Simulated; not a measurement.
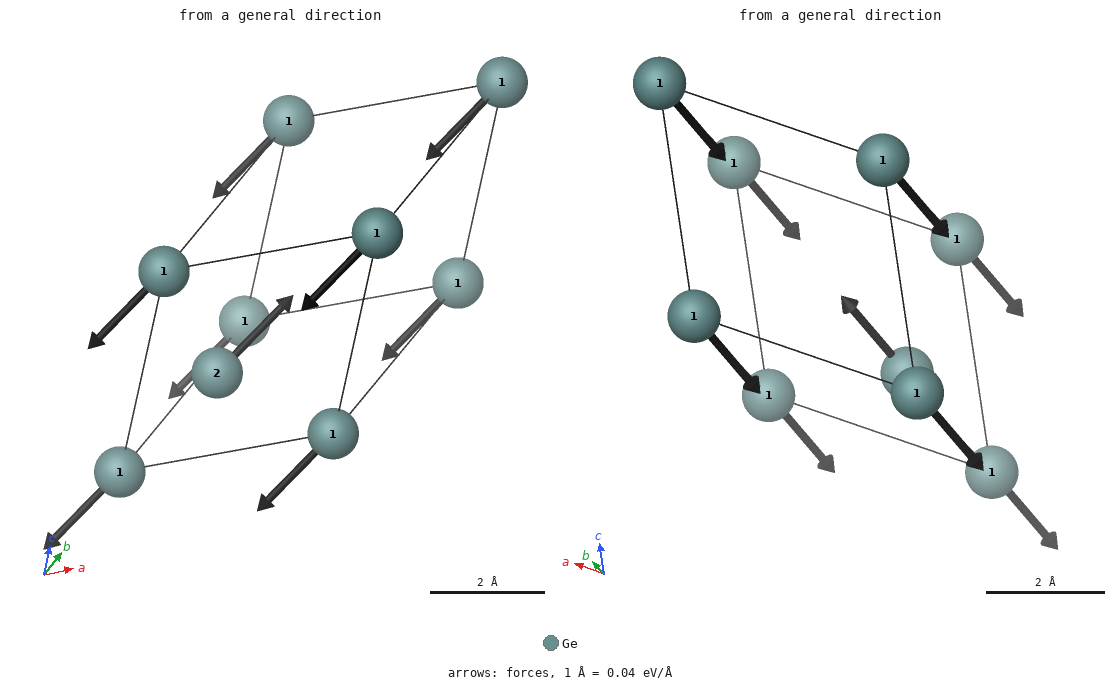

The structure above is drawn in spheres-only style and viewed from two general directions. The box is the simulation cell; atoms on or close to its faces, edges and corners are drawn wherever they repeat. The arrows are the computed forces on the atoms.

System: Ge. The calculation used DFT, PBE, plane waves, PAW, with wavefunction cutoff 420 eV, an 8×8×8 sampling of the Brillouin zone, Fermi-Dirac smearing of 0.02 eV, no spin polarisation.

Question: Is the structure at rest?

Answer: No. The atoms still feel forces of up to about 0.061 eV/Å, above a usual threshold of 0.01 to 0.03 eV/Å.

Question: Identify the atom with the maximum force.

Answer: Ge1 and Ge2, about 0.061 eV/Å.

The model was built from a structure type filled with this element by a generator (whether the element takes this form wasn't checked). The cell was then strained or its atoms displaced on purpose. The program was used for an electronic-structure calculation on it.

The PBE single point behind this (2 atoms in its input) took 1.7 s of wall time on 4 threads (processor not recorded). The program was a development build.
